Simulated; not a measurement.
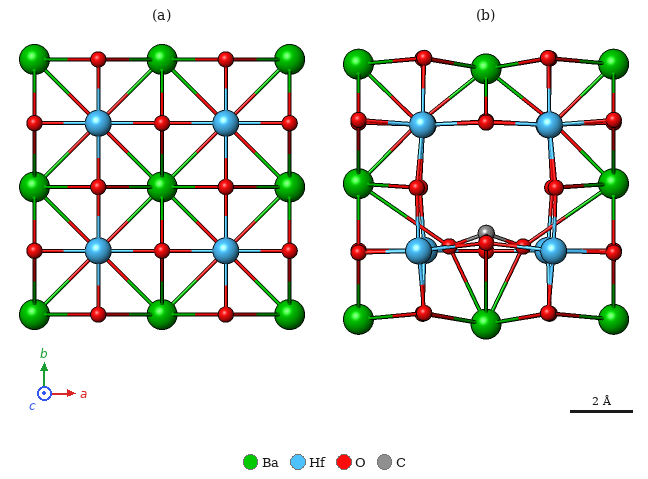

Left: perfect BaHfO3. Right: the same region with one point defect, after relaxing the atoms in a supercell of 40 sites. Style: ball-and-stick. Shown: the atoms within 6.0 Å of one point, in a slice 5.0 Å thick across the line of sight, along the c axis.

Level of theory: DFT, PBEsol, PAW, plane waves. Set-up: plane-wave cutoff 420 eV; k-point mesh 1 × 1 × 1; mesh shifted by (0.25, 0.25, 0.25); collinear spin. Fermi-Dirac smearing of 0.01 eV. A uniform background neutralises the charged cell. The axes drawn are those of the host's conventional cell.

### What kind of defect was made?

A barium atom is replaced by carbon.

The charge state of the cell is +1.

### How does the lattice respond?

In the host the Ba atom has 12 O at 2.94 Å; the C atom ends with 3 O at 1.38 to 1.41 Å. Of the host's atoms, an oxygen atom moves furthest from its site, by 0.89 Å. The C atom itself moves 1.61 Å from where it was put. The cell's net moment is 1.00 μB.

Limits of the set-up: the periodic images lie only 8.3 Å apart, so the values are limited by the cell's size; the cell is charged, on a uniform background, and energies carry no finite-size correction.

Time and hardware: a run of the PBEsol relaxation behind this (40 atoms in its input) needed 24 s on one NVIDIA GB200 GPU, with 8 threads of Arm Neoverse V2. The command was `dft run in.yaml --threads 8 --pin off --max-ram 118750MiB --runs-dir r --events-out ev --progress --plain --backend cuda --devices 0, --max-vram 170GiB`. The machine was shared with other jobs. The program was a development build.
